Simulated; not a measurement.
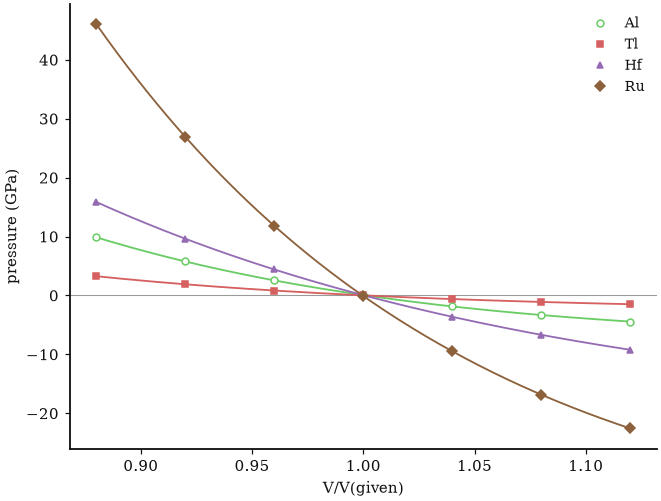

Method: plane-wave DFT, scalar-relativistic PAW made under PBE with cores redone for the functional, no dispersion; the given relaxed cell is scaled uniformly, energy at zero smearing counts from the unscaled cell, pressure at the given Fermi-Dirac smearing is positive in compression. Level: BLYP, no spin polarisation.

```json
{"setting": "wave cutoff", "value": "420 eV"}
{"setting": "smearing width", "value": "0.1 eV"}
```

Pressure against V/V(given), with one curve for each element, for Al, Hf, Ru and Tl (all in space group P6_3/mmc (No. 194)).

Settings that differ: Al: k mesh 14×14×4; Tl: k mesh 11×11×3; Hf: k mesh 13×13×4; Ru: k mesh 15×15×4; V(given) differs: Al 17.51 Å³/atom, Tl 35.37 Å³/atom, Hf 23.27 Å³/atom, Ru 14.49 Å³/atom.

The fitted equilibrium volumes, smallest first, are Ru 14.47, Al 17.51, Hf 23.26, Tl 35.24 Å³/atom. The fitted bulk moduli, smallest first, are Tl 18, Al 54, Hf 100, Ru 266 GPa. For Al, the pressure falls from 9.86 GPa at V/V(given) 0.88 to −4.44 GPa at 1.12, and changes sign near 1.00. For Tl, the pressure falls from 3.26 GPa at V/V(given) 0.88 to −1.49 GPa at 1.12, and changes sign near 1.00. For Hf, the pressure falls from 15.85 GPa at V/V(given) 0.88 to −9.23 GPa at 1.12, and changes sign near 1.00.

Time and hardware: 27 timed runs behind this (BLYP equation of state; inputs of 4 atoms) took 2.1 to 13 s of wall time each (median 3.8 s), on 2 threads of Arm Neoverse N1 (where recorded). Some hosts were shared with other jobs. The program was a development build.
